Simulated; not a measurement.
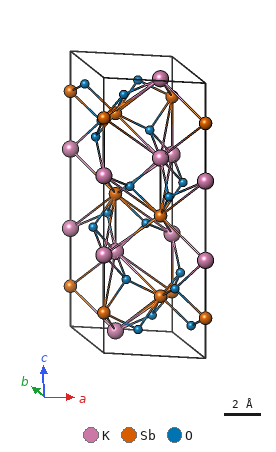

Starting structure of a crystal of KSbO3 (built on the ilmenite type). The picture is a ball-and-stick view of the conventional cell (3 times the calculation's cell), seen slightly off an axis. Lengths and directions refer to the drawn axes.

Theory: DFT, PBEsol, plane waves, PAW.

Input
```yaml
crystal:
  lattice:
    - [2.928523125, 1.6907836145, 5.38848255]
    - [-2.928523125, 1.6907836145, 5.38848255]
    - [0.0, -3.3815672291, 5.38848255]
  atoms:
    - { symbol: K, position: [0.644, 0.644, 0.644] }
    - { symbol: K, position: [0.356, 0.356, 0.356] }
    - { symbol: Sb, position: [0.854, 0.854, 0.854] }
    - { symbol: Sb, position: [0.146, 0.146, 0.146] }
    - { symbol: O, position: [0.778, 0.438, 0.049] }
    - { symbol: O, position: [0.049, 0.778, 0.438] }
    - { symbol: O, position: [0.562, 0.951, 0.222] }
    - { symbol: O, position: [0.438, 0.049, 0.778] }
    - { symbol: O, position: [0.222, 0.562, 0.951] }
    - { symbol: O, position: [0.951, 0.222, 0.562] }
kpoints:
  mp_grid: { grid: [4, 4, 4] }
hamiltonian:
  xc: pbesol
scf:
  occupations: { method: fermi_dirac, width: 0.03 }
relax:
  f_tol: 0.01
  cell: {}
  max_steps: 120
```

Command:
```bash
dft run input.yaml --threads 4 --pin off --max-ram 4608MiB --backend cpu --events-out ev --progress --plain --runs-dir out
```

**What does the optimiser find from here?**

Over 9 accepted moves (12 points after the start) the energy falls by 535 meV per atom. Largest force component: 2.8 eV/Å at the start, 0.0025 eV/Å at the end. The pressure goes from −12.68 to 0.00 GPa. At 3 points the geometry stayed and the basis and grid were re-selected for the new cell (energy shift of 5.6 meV per atom at most each time). The largest moves relative to the cell, 0.34 Å, are those of O5, O6, O7, O8, O9 and O10. O6 goes along [−3 −1 −1]. By element the largest moves are O 0.34 Å, Sb 0.33 Å, K 0.07 Å. Cell: a = b 5.857 → 5.416 Å (−7.5 %), c 16.165 → 18.224 Å (+12.7 %). Volume −3.6 %. Some distances before and after: Sb3–O5 2.403 → 2.028 Å, K1–O5 2.537 → 2.875 Å, K1–Sb4 4.304 → 4.073 Å, K1–O10 2.386 → 2.577 Å. Among the angles between lasting bonds that change: K1–O10–K2 89.3° → 73.5°, K2–O10–Sb3 135.4° → 145.2°, K2–O10–Sb4 86.8° → 91.7°. The space group stays R-3 (No. 148). The run took 11 s on 4 threads of Intel(R) Xeon(R) 6975P-C (Granite Rapids), with other jobs on the host, peak memory 0.66 GiB.

History of the run:

| step | E − E(0), meV/atom | largest force component, eV/Å | pressure, GPa | volume, Å³/atom | note |
| --- | --- | --- | --- | --- | --- |
| 0 | 0.00 | 2.8255 | -12.68 | 16.009 |  |
| 1 | -386.21 | 1.2445 | -5.22 | 15.134 |  |
| 2 | -495.16 | 0.7826 | 5.86 | 14.447 |  |
| 3 | -524.36 | 0.4357 | 0.11 | 15.024 |  |
| 4 | -526.44 | 0.1230 | 0.11 | 15.312 |  |
| 5 | -527.14 | 0.1039 | 0.11 | 15.181 |  |
| 6 | -527.40 | 0.0080 | -0.02 | 15.237 |  |
| 7 | -533.00 | 0.0101 | 0.38 | 15.237 | same geometry, new basis |
| 8 | -533.74 | 0.0182 | -0.19 | 15.419 |  |
| 9 | -533.84 | 0.0054 | 0.04 | 15.402 |  |
| 10 | -534.59 | 0.0053 | 0.12 | 15.402 | same geometry, new basis |
| 11 | -534.50 | 0.0024 | -0.01 | 15.434 |  |
| 12 | -534.64 | 0.0025 | 0.00 | 15.434 | same geometry, new basis |

Final geometry:

```
CELL_PARAMETERS angstrom
2.70815 1.56355 6.07481
-2.70815 1.56355 6.07481
0.00000 -3.12710 6.07481
ATOMIC_POSITIONS crystal
K 0.64041 0.64041 0.64041
K 0.35959 0.35959 0.35959
Sb 0.83610 0.83610 0.83610
Sb 0.16390 0.16390 0.16390
O 0.83267 0.44214 0.03577
O 0.03577 0.83267 0.44214
O 0.55786 0.96423 0.16733
O 0.44214 0.03577 0.83267
O 0.16733 0.55786 0.96423
O 0.96423 0.16733 0.55786
```

After the run, drawn alike:

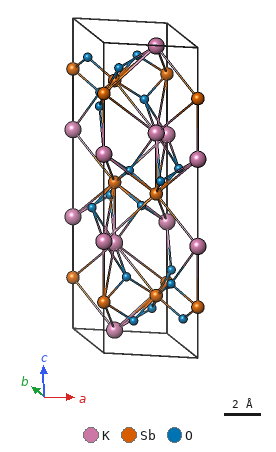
